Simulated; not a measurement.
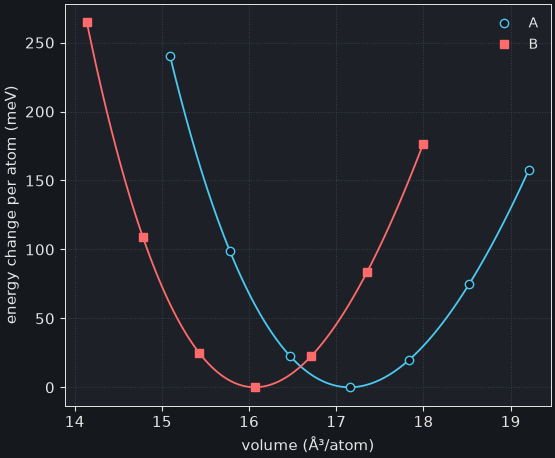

The figure compares two calculations of the energy against volume, each curve from its own zero. The first is for W, space group P6/mmm (No. 191).

The cell holds 3 atoms.

How it was computed, with an electronic-structure code: plane-wave DFT, scalar-relativistic PAW made under PBE with cores redone for the functional, no dispersion; the given relaxed cell is scaled uniformly, energy at zero smearing counts from the unscaled cell, pressure at the given Fermi-Dirac smearing is positive in compression. Level: PBEsol, no spin polarisation.

| setting | value |
| --- | --- |
| wave cutoff | 420 eV |
| smearing width | 0.1 eV |
| k mesh | 9×9×14 |

In the second, the level changes from PBEsol to BLYP, each curve being scaled from that level's own relaxed cell. The second calculation uses k mesh 9×9×13.

Which of A and B is the second calculation, and what did the change do?

Answer. A. The equilibrium volume rises from 16.06 to 17.15 Å³/atom (+6.8 %) and the bulk modulus falls from 296 to 249 GPa (−16 %).

V0 and the bulk modulus come from third-order Birch–Murnaghan fits.

Wall-clock times with 3 atoms in the input: PBEsol equation of state (7 runs), 2 to 3.8 s each on 2 threads of Intel Xeon Platinum 8488C (Sapphire Rapids); BLYP equation of state (7 runs), 4.7 to 8.9 s each on 2 threads of AMD EPYC 7R43 (Zen 3). Each time covers all that its run computed. The hosts were shared with other jobs. The program was a development build.
